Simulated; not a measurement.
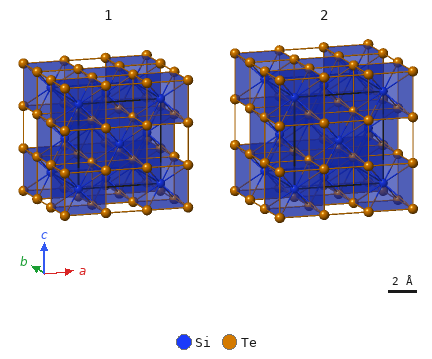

Two geometries of crystalline SiTe2 (built on the fluorite type), drawn at one scale. One is the start of a relaxation, the other its converged end. Style: polyhedral. Shown: the conventional cell (4 times the calculation's cell), slightly off an axis. Lengths and directions refer to the drawn axes.

Theory: DFT, PBEsol, plane waves, PAW. (plane-wave cutoff 420 eV; k-point mesh 6 × 6 × 6; occupations fermi dirac; smearing width 0.03 eV; no spin polarisation; cell and atoms relaxed; force threshold 0.01 eV/Å; at most 120 steps)

> Which one is relaxed?

Structure 2 is the relaxed one. Over 5 accepted moves (7 points after the start) the energy falls by 296 meV per atom. All forces vanish by symmetry, so only the cell relaxes. The pressure goes from 21.47 to 0.00 GPa. The SCF was repeated twice at an unchanged geometry on a basis and grid sized afresh for the cell, which shifted the energy by 1.6 meV per atom at most. No atom moves by more than 0.005 Å relative to the cell. Cell: a = b = c 6.322 → 6.831 Å (+8.0 %). Volume +26.1 %. Near-neighbour distances that change, for instance: Te–Te 3.161 → 3.415 Å, Si–Te 2.737 → 2.958 Å. The space group stays Fm-3m (No. 225). The run took 18 s on 2 threads of Intel(R) Xeon(R) Processor @ 2.50GHz (Skylake/Cascade Lake) (shared host), peak memory 0.39 GiB.
